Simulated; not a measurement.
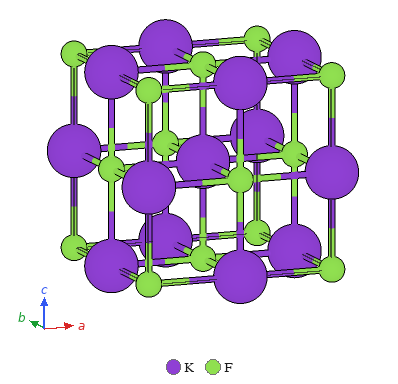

An orthographic ball-and-stick view of the structure, slightly off an axis. Atoms at the boundary of the conventional unit cell (the box) are drawn once for each face, edge or corner they touch. Cell: a = 5.42 Å, b = 5.42 Å, c = 5.42 Å, α = 90.00°, β = 90.00°, γ = 90.00°.

The initial geometry was a random cell made by a generator, so it need not be a real form of the compound. Earlier steps of the study, as a rule a relaxation of our own, may have changed the cell and positions, so they can lie some per cent off the listed ones. The program was used for an electronic-structure calculation on it.

**In words:**

Its composition is KF. It is face-centred cubic, space group Fm-3m (No. 225). Its structure type: rock salt (NaCl type). The cell has 8 atoms, namely 4 K, 4 F. Each K atom is coordinated by six F in an octahedral arrangement at about 2.7 Å. About every F there are six K in an octahedral arrangement at about 2.7 Å. The bonds build a three-dimensional framework.

Run with an electronic-structure code, DFT PBE, scalar-relativistic, plane waves, PAW and these settings: 420 eV cutoff, k-points about 0.25 Å⁻¹ apart, Gaussian smearing of 0.02 eV, no spin polarisation.

**How large a gap does the method give, if there is one?**

An insulator at this level, with a gap of 5.96 eV, direct.

**State the Bader charges by element.**

K +0.86 e; F -0.86 e.

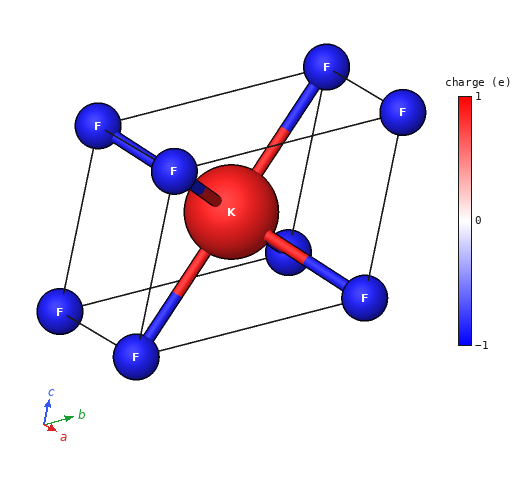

The atoms coloured by those charges. The run's cell of 2 atoms is drawn, so axes and origin can differ from the first picture.

**Is the structure in equilibrium?**

Yes. All forces vanish to within 0.01 eV/Å. The pressure is 0.0 GPa, close to zero.

Timing: the PBE single point behind this (2 atoms in its input) took 8.6 s on one thread of AMD EPYC 7B13 (Zen 3), with a peak memory of 0.34 GiB. Command: `dft run input.yaml --threads 1 --pin off --max-ram 2560MiB --backend cpu --events-out ev --progress --plain --runs-dir out`. The host was shared with other jobs. The program was a development build.
